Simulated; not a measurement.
Geometry relaxation of Ti

Ti (2 atoms in the cell), computed with DFT, PBE, all-electron LAPW, scalar-relativistic, no spin polarisation.

It belongs to a series of runs on one base structure; here: hcp relaxed under pressure, LAPW.

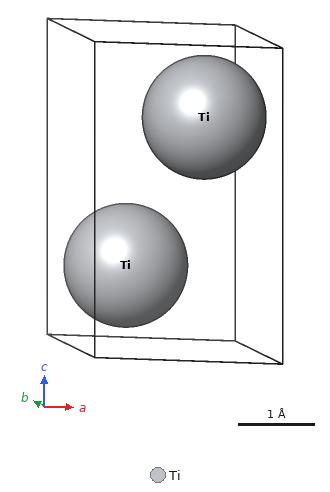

**Figure 1.** The input geometry (spheres-only view of the cell of the calculation, seen slightly off an axis).

**Input file**
```yaml
crystal:
  lattice:
    - [2.5949837598, 0.0, 0.0]
    - [-1.2974918799, 2.2473218584, 0.0]
    - [0.0, 0.0, 4.2271714689]
  atoms:
    - { symbol: Ti, position: [0.3333333333, 0.6666666667, 0.25] }
    - { symbol: Ti, position: [0.6666666667, 0.3333333333, 0.75] }
kpoints:
  mp_grid: { grid: [17, 17, 9] }
scf:
  occupations: { method: fermi_dirac, width: 0.1 }
hamiltonian:
  xc: pbe
  pseudopotentials: { kind: all_electron, lapw: { basis_error: 0.0005 } }
output:
  forces: true
  stress: true
  eigenvalues: true
relax:
  f_tol: 0.005
  max_steps: 12
  cell: { p_target: 68.0, stress_tol: 0.034 }
```

Run on 1 thread of Arm Neoverse V1, 24 GiB of memory available, shared host.

Run as:
```bash
dft run input.yaml --threads 1 --pin off --max-ram 3584MiB --backend cpu --events-out ev --progress --plain --runs-dir out
```

**Log**
```
The last accepted step is kept in [file] (removed where the run ends without a failure and the disk answers)
LAPW: plane waves up to 9.114 Å⁻¹, error target 5.0e-4 eV per atom; small_component_spin mean_spin; Ti in spheres of 1.257 Å, 18 of its electrons in bands, Dirac shells [] (how accurate: hamiltonian.pseudopotentials.lapw.basis_error, Limitations)
Engine: dft, aarch64-unknown-linux-gnu
Pseudopotentials: kind: all_electron
Pseudopotential: Ti, LAPW, valence charge 18, lapw/all_electron/scalar/gaussian/Ti, Koelling and Harmon's equation, gaussian nucleus
Functional definition: PBE
  parameter kappa = 0.804
  parameter beta = 0.06672455060314922
  exchange = pbe_x(kappa = kappa, mu = beta*pi^2/3)
  correlation = pbe_c(beta = beta)
Crystal: 2 atoms, lattice volume = 24.652 Å³
Basis set: ecut = 316.48322448132853 eV, 313 PW (Γ), exchange–correlation at level 2
Bands: 22, of which v1, the nominal top of the filled ones, is band 18 counted from 1 (17 counted from 0)
Symmetry: 24 space group operations
Space group: P63/mmc (ITA 194), of the structure as read, at distance tolerance 2.9e-5 Å
k-points: 165 of 2601
Non-local potential: Ti, projectors of the file, none
Initial density: superposition of atomic densities (chi_scale 0.1, normalization cell)
Initial wavefunctions: plane waves of lowest kinetic energy (no species holds an atomic orbital)
Functional: x = pbe(κ = 0.804, μ = 0.2195149727645171), c = pbe(β = 0.06672455060314922)
iter 1 solved again at ethr=3.69e-4 eV; its pass at ethr=1.00e-1 eV (dr2=1.33e-1 eV) is discarded
SCF iter   1: F=—  HF=-46465.221317 eV  |F-HF|=—  |Δ(HF+E_count)|=         —  Δρ=3.02e-2  dr2=1.34e-1  ethr=3.69e-4  ⟨swp⟩=2.8  Hψ=23753  notcnv=0
preconditioner: auto → none  [metal: Δε(μ)=0.022 eV  Ē_g=21.817 eV  σ=0.100 eV  W_gap=0.05  n_scr=8 (ndim 8)  ℏωp=33.4 eV  f_vac=0.000  D(μ)=1.59/eV (n_scr^D=22)  sad-step TF]
SCF iter   2: F=—  HF=-46465.004352 eV  |F-HF|=—  |Δ(HF+E_count)|=   2.17e-1  Δρ=1.33e-2  dr2=3.14e-2  ethr=3.69e-4  ⟨swp⟩=3.0  Hψ=12628  notcnv=0
SCF iter   3: F=—  HF=-46465.001675 eV  |F-HF|=—  |Δ(HF+E_count)|=         —  Δρ=6.38e-3  dr2=6.87e-3  ethr=8.72e-5  ⟨swp⟩=2.0  Hψ=11594  notcnv=0
the basis was enlarged: its passes take 154.2 KiB over the memory plan, 1 of 1 planned eigensolver slots
iter 4 solved again at ethr=3.28e-8 eV; its pass at ethr=1.91e-5 eV (dr2=1.18e-5 eV) is discarded
SCF iter   4: F=—  HF=-46465.001641 eV  |F-HF|=—  |Δ(HF+E_count)|=   3.39e-5  Δρ=2.53e-4  dr2=1.17e-5  ethr=3.28e-8  ⟨swp⟩=2.9  Hψ=19591  notcnv=0
SCF iter   5: F=—  HF=-46465.001643 eV  |F-HF|=—  |Δ(HF+E_count)|=   1.34e-6  Δρ=3.09e-5  dr2=1.63e-7  ethr=3.26e-8  ⟨swp⟩=3.0  Hψ=12073  notcnv=0
SCF iter   6: F=-46465.001643 eV  HF=-46465.001643 eV  |F-HF|=6.69e-10  |Δ(HF+E_count)|=   4.88e-8  Δρ=3.86e-6  dr2=1.55e-9  ethr=4.52e-10  ⟨swp⟩=2.6  Hψ=11786  notcnv=0
SCF 1 converged in 6 iterations: F = -46465.001643 eV  dr2 = 1.55e-9
relax step   1: F+E_penalty+E_count = -46465.00164263 eV  Δ(F+E_penalty+E_count) = +0.000e0 eV  max|allowed force component| = 3.701e-17 eV/Å  Δτ_max = 0.0000 Å  P = +67.939 GPa  Ω = 24.652 Å³  (6 SCF iters, accepted)
Crystal: 2 atoms, lattice volume = 24.646 Å³
Basis set: ecut = 316.5372050317973 eV, 313 PW (Γ), exchange–correlation at level 2
Initial density: handed on by an earlier stage of this run
Initial wavefunctions: those handed on with the density
iter 1 solved again at ethr=1.04e-11 eV; its pass at ethr=1.00e-1 eV (dr2=3.75e-9 eV) is discarded
SCF iter   1: F=—  HF=-46464.998967 eV  |F-HF|=—  |Δ(HF+E_count)|=         —  Δρ=6.69e-6  dr2=4.94e-9  ethr=1.04e-11  ⟨swp⟩=5.0  Hψ=22584  notcnv=0
preconditioner: auto → none  [metal: Δε(μ)=0.015 eV  Ē_g=21.942 eV  σ=0.100 eV  W_gap=0.04  n_scr=8 (ndim 8)  ℏωp=33.4 eV  f_vac=0.000  D(μ)=1.78/eV (n_scr^D=22)]
SCF iter   2: F=-46464.998967 eV  HF=-46464.998967 eV  |F-HF|=3.64e-10  |Δ(HF+E_count)|=   6.24e-7  Δρ=2.46e-6  dr2=5.84e-10  ethr=1.04e-11  ⟨swp⟩=3.0  Hψ=13781  notcnv=0
SCF 2 converged in 2 iterations: F = -46464.998967 eV  dr2 = 5.84e-10
relax step   2: F+E_penalty+E_count = -46464.99896724 eV  Δ(F+E_penalty+E_count) = +2.675e-3 eV  max|allowed force component| = 1.480e-16 eV/Å  Δτ_max = 0.0000 Å  P = +68.016 GPa  Ω = 24.646 Å³  (2 SCF iters, accepted)
iter 1 solved again at ethr=1.62e-12 eV; its pass at ethr=1.00e-1 eV (dr2=5.82e-10 eV) is discarded
SCF iter   1: F=—  HF=-46464.998967 eV  |F-HF|=—  |Δ(HF+E_count)|=         —  Δρ=2.46e-6  dr2=5.82e-10  ethr=6.02e-12 (applied; sched 1.62e-12)  ⟨swp⟩=3.0  Hψ=19470  notcnv=0
SCF iter   2: F=-46464.998967 eV  HF=-46464.998967 eV  |F-HF|=7.28e-11  |Δ(HF+E_count)|=   6.32e-7  Δρ=1.27e-6  dr2=1.37e-10  ethr=8.24e-12 (applied; sched 1.62e-12)  ⟨swp⟩=3.0  Hψ=13770  notcnv=0
SCF 3 converged in 2 iterations: F = -46464.998967 eV  dr2 = 1.37e-10
relax step   3: F+E_penalty+E_count = -46464.99896725 eV  Δ(F+E_penalty+E_count) = -9.160e-9 eV  max|allowed force component| = 1.480e-16 eV/Å  Δτ_max = 0.0000 Å  P = +68.016 GPa  Ω = 24.646 Å³  stress off target by 1.67e-2 GPa  SCF on the basis re-selected at this cell (its energy is not comparable with the rows above)  (2 SCF iters)
```

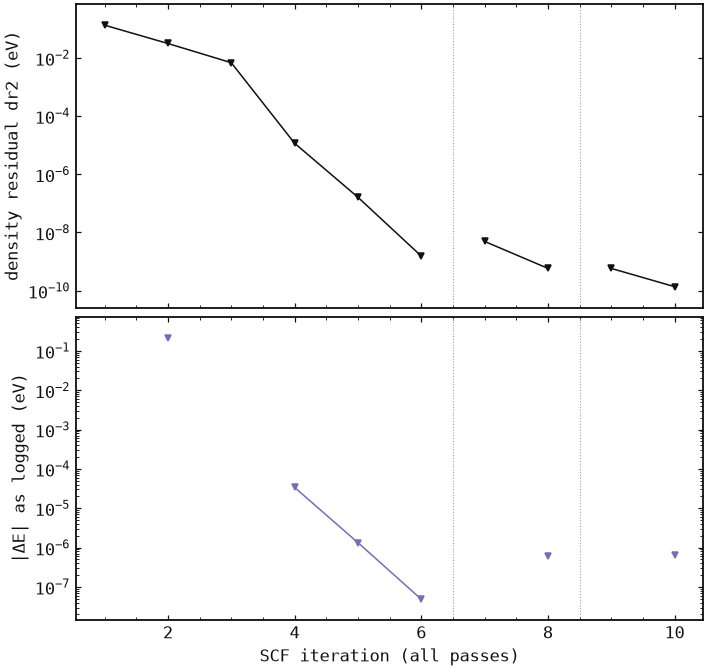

**Figure 2.** Convergence of the self-consistent field: density residual dr2 and size of the energy change against the SCF iteration. The dotted lines part the SCF passes of the relaxation: geometry steps, rejected trials and re-solves on a re-selected basis. The passes take 6, 2 and 2 iterations.

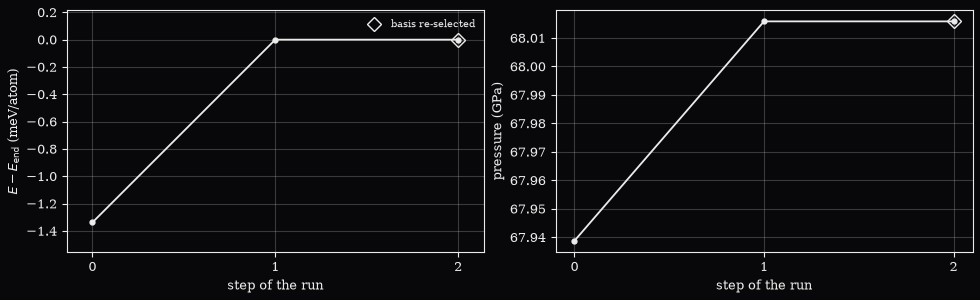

**Figure 3.** Progress of the relaxation, step by step (the first geometry is step 0 here and step 1 in the log). No atom moves by more than 0.005 Å. The cell stays as it was. The space group stays P6_3/mmc (No. 194). After 1 geometry step the energy has risen by 1.3 meV per atom. All forces vanish by symmetry, so only the cell relaxes. The pressure goes from 67.94 to 68.02 GPa. A last SCF at the same geometry on a re-selected plane-wave basis shifts the energy by next to nothing (0.0 meV per atom). (Atoms are counted from 1 in the order of the input.)

```
basis re-selected at this cell: Δ(F+E_penalty+E_count) = -9.160e-9 eV, ΔP = -0.000 GPa vs the last step (what re-selecting the basis moved, after the strain that the cell walked since its last selection, with what the two solves' SCF thresholds leave and, on support functions, any second-order correction that the steps lacked; it is no measure of the basis error at this ecutwfc). This SCF's stress stands 1.67e-2 GPa from its target on what of the cell is left free (relax.cell.stress_tol is 3.40e-2 GPa) and its largest allowed force component is 1.48e-16 eV/Å (relax.f_tol is 5.00e-3 eV/Å): within both
SCF converged after 2 iterations
Free energy (F): -46464.998967 eV
Harris-Foulkes:  -46464.998967 eV  (|F-HF|=7.28e-11)
Internal energy: -46464.939206 eV  (E = F + TS)
E sigma→0 (E₀):  -46464.969087 eV
Entropy (-TS):   -0.059761 eV (-29.881 meV/atom)
Fermi energy:    20.252409 eV
--- Per-component energies (eV) ---
  E_band       = -5144.128551
  E_kinetic    = 46944.160881
  E_xc         = -2304.868238
  E_electrostatic = -91104.231849  (all electrons and nuclei)
  E_smearing   = -0.059761  (= −TS)
  E_closure    = 0.000000  (closes the sum)
  E_atoms      = -46453.242101  (free atoms, spherical and without spin; not in F)
  Σ components = -46464.998967   (vs F -46464.998967, Δ=0.00e0)
  Basis errors (estimates in eV, not in F): energy 6.8e-5 per atom: plane waves 5.0e-5 (2.7e-5 summed), levels above the bands 1.7e-12, relativity 1.0e-8, radial functions 1.7e-5, core shells 1.1e-7; eigenvalues (radial functions only) 1.4e-7; not estimated: angular momenta, meshes, grids; target (lapw.basis_error) 5.0e-4; muffin-tin radii Ti 1.256 Å
--- Forces (eV/Å), atoms counted from 1 ---
  atom   1  Ti     0.00000000    -0.00000000     0.00000000
  atom   2  Ti     0.00000000     0.00000000     0.00000000
  max |Σ_I F_I| component: 0.00e0 eV/Å
--- Stress (GPa, compression-positive) ---
       68.015408       0.000000       0.000000
        0.000000      68.015408       0.000000
        0.000000       0.000000      68.016715
  P = ⅓ Tr σ = 68.0158 GPa (680.158 kbar)
--- Band table (eV; the first three rows and the last of 165) ---
  k-point 0: bands = ["-416.8280", "-416.8280", "-416.7980", "-416.7980", "-416.7980", "-416.7980", "-36.1280", "-35.6553", "-13.2552", "-11.5093", "-11.5093", "-11.3246", "-11.2782", "-11.2782", "13.6944", "16.6931", "21.1084", "21.1940", "21.1940", "21.9360", "21.9360", "22.2160"]
  k-point 1: bands = ["-416.8280", "-416.8280", "-416.7980", "-416.7980", "-416.7980", "-416.7980", "-36.1143", "-35.6701", "-13.2007", "-11.5024", "-11.5024", "-11.3873", "-11.2852", "-11.2852", "13.8354", "16.7089", "21.0272", "21.1397", "21.1397", "21.8583", "21.8583", "21.9395"]
  k-point 2: bands = ["-416.8280", "-416.8280", "-416.7980", "-416.7980", "-416.7980", "-416.7980", "-36.0747", "-35.7127", "-13.0426", "-11.5661", "-11.4826", "-11.4826", "-11.3055", "-11.3055", "14.2407", "16.7192", "20.8062", "21.0466", "21.0466", "21.2831", "21.6613", "21.6613"]
  k-point 164: bands = ["-416.8280", "-416.8280", "-416.7980", "-416.7980", "-416.7980", "-416.7980", "-35.5508", "-35.5452", "-12.8259", "-12.8103", "-12.4325", "-12.3313", "-11.6396", "-11.6219", "18.1438", "18.3753", "18.8525", "18.8919", "20.3410", "20.3737", "22.3945", "22.7304"]
--- Relaxed structure (2 steps of the walk, 2 accepted, 1 SCFs on fresh bases) ---
  F+E_penalty+E_count = -46464.99896725 eV   max|allowed force component| = 1.480e-16 eV/Å   (the final SCF, on the basis selected at the relaxed cell)
  cell:  # Å, volume = 24.6456 Å³
    - [2.5947836694069526, 0.0, 0.0]
    - [-1.2973918347034763, 2.2471485750314235, 0.0]
    - [0.0, 0.0, 4.226741990759256]
  atoms:
    - { symbol: Ti, position: [0.3333333333333333, 0.6666666666666666, 0.25] }
    - { symbol: Ti, position: [0.6666666666666666, 0.3333333333333333, 0.75] }
```

**Trajectory as extended XYZ (Å, eV, eV/Å), 3 frames, from step=1 to step=3**
```
2
Lattice="2.5950 0.0000 0.0000 -1.2975 2.2473 0.0000 0.0000 0.0000 4.2272" Properties=species:S:1:pos:R:3:forces:R:3 step=1 energy=-46465.00164 pressure_GPa=67.94
Ti    0.0000    1.4982    1.0568    0.0000   0.0000   0.0000
Ti    1.2975    0.7491    3.1704    0.0000   0.0000   0.0000
2
Lattice="2.5948 0.0000 0.0000 -1.2974 2.2471 0.0000 0.0000 0.0000 4.2267" Properties=species:S:1:pos:R:3:forces:R:3 step=2 energy=-46464.99897 pressure_GPa=68.02
Ti    0.0000    1.4981    1.0567    0.0000   0.0000   0.0000
Ti    1.2974    0.7490    3.1701    0.0000   0.0000   0.0000
2
Lattice="2.5948 0.0000 0.0000 -1.2974 2.2471 0.0000 0.0000 0.0000 4.2267" Properties=species:S:1:pos:R:3:forces:R:3 step=3 energy=-46464.99897 pressure_GPa=68.02
Ti    0.0000    1.4981    1.0567    0.0000   0.0000   0.0000
Ti    1.2974    0.7490    3.1701    0.0000   0.0000   0.0000
```

**Summary**

| quantity | value |
| --- | --- |
| outcome | converged |
| space group (tolerance 0.01 Å) | P6₃/mmc (194) |
| electrons in bands | 36 |
| free energy | −46464.9990 eV |
| Fermi energy | 20.252 eV |
| pressure | 68.02 GPa |
| final volume | 24.65 Å³ |
| largest force (length of the vector) at the end | under 0.001 eV/Å |
| final cell | a = 2.595 Å, b = 2.595 Å, c = 4.227 Å, α = 90.00°, β = 90.00°, γ = 120.00° |
| wall time | 65 s |
| peak memory | 0.54 GiB |

The cell was relaxed to the target pressure of the input; what is minimised is then the enthalpy E + pV.
